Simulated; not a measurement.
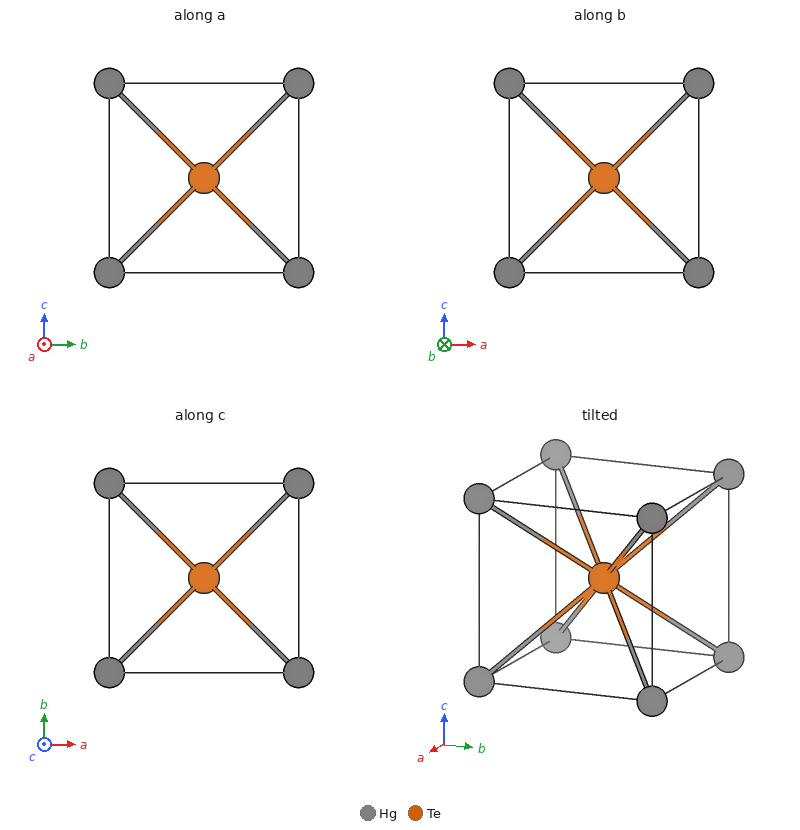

A ball-and-stick rendering, viewed along the a axis, along the b axis, along the c axis and slightly off an axis. The outline marks the conventional unit cell.

Lattice parameters: a = 3.790 Å, b = 3.790 Å, c = 3.790 Å, α = 90.00°, β = 90.00°, γ = 90.00°.

Transcribe the picture into a table of Wyckoff sites.

Space group Pm-3m (No. 221).
| atom | site | x | y | z |
| --- | --- | --- | --- | --- |
| Hg | 1a | 0.0000 | 0.0000 | 0.0000 |
| Te | 1b | 0.5000 | 0.5000 | 0.5000 |

The structure was taken from a structure type filled with these elements by a generator (whether the compound takes this form wasn't checked). Cell shown after relaxation with the program, DFT, r2SCAN, plane waves, PAW.

The r2SCAN relaxation behind this (2 atoms in its input) took 32 s (wall time) on 2 threads (processor not recorded). The program was a development build.
